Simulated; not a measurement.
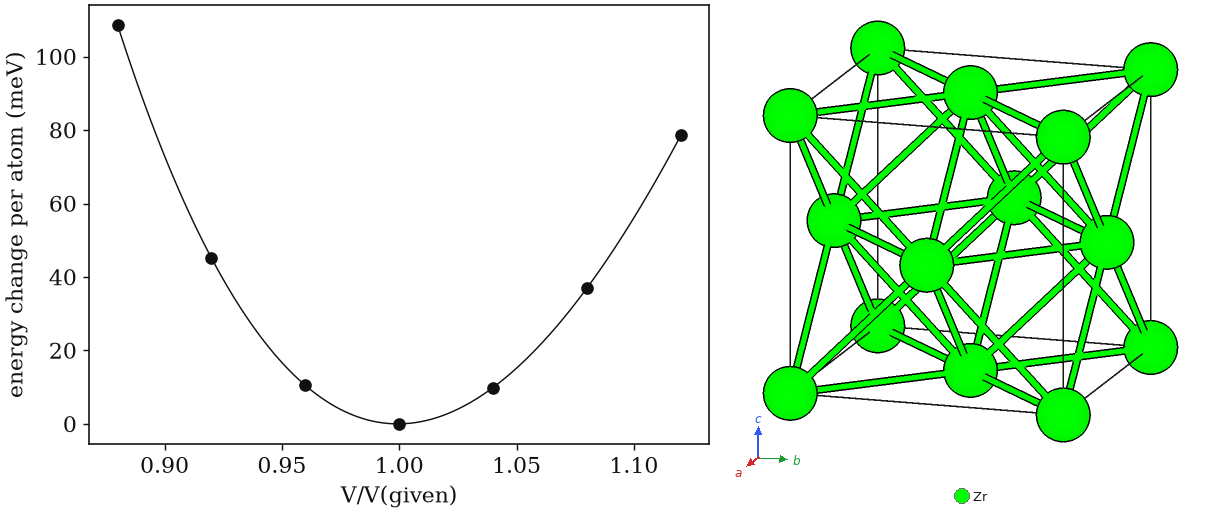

The plot gives the computed energy change per atom against V/V(given) for Zr, space group Fm-3m (No. 225). The conventional cell is drawn beside the plot.

Structure:
```
CELL_PARAMETERS angstrom
0.00000 2.29005 2.29005
2.29005 0.00000 2.29005
2.29005 2.29005 0.00000
ATOMIC_POSITIONS crystal
Zr 0.00000 0.00000 0.00000
```

Calculation: plane-wave DFT, scalar-relativistic PAW made under PBE with cores redone for the functional, no dispersion; the given relaxed cell is scaled uniformly, energy at zero smearing counts from the unscaled cell, pressure at the given Fermi-Dirac smearing is positive in compression. Level: BLYP, no spin polarisation.

```tsv
setting	value
wave cutoff	420 eV
smearing width	0.1 eV
k mesh	13×13×13
```

V(given) is 24.02 Å³/atom.

This calculation gives: equilibrium volume 24.01 Å³/atom and bulk modulus 84.9 GPa.

Now the level changes from BLYP to LDA, each curve being scaled from that level's own relaxed cell. The second calculation uses k mesh 14×14×14. How do these quantities change?

The equilibrium volume falls from 24.01 to 21.55 Å³/atom (−10 %) and the bulk modulus rises from 84.9 to 101.5 GPa (+20 %). As usual, the local density approximation binds more tightly than this gradient-corrected functional.

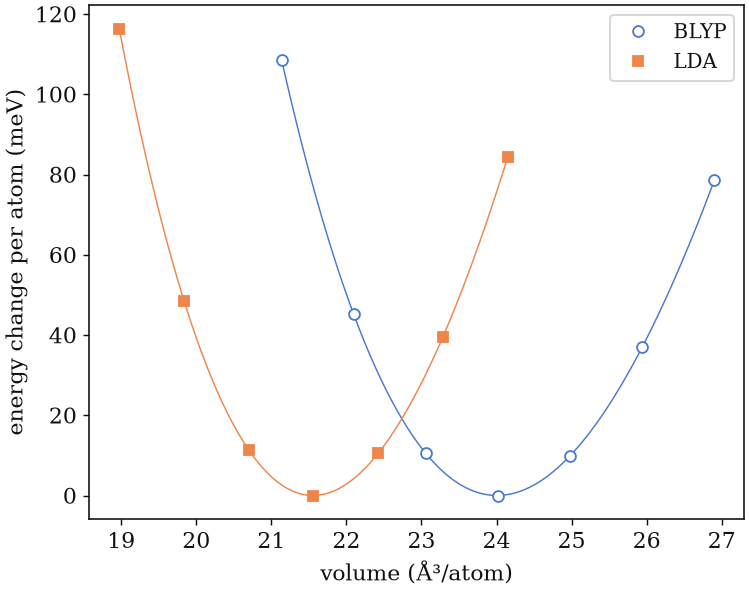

The two results together.

V0 and the bulk modulus come from third-order Birch–Murnaghan fits.

Timing: 14 timed runs behind this took 0.84 to 1.4 s of wall time each (median 1 s), on 2 threads of Arm Neoverse V1 (where recorded). Some hosts were shared, and the program was a development build.
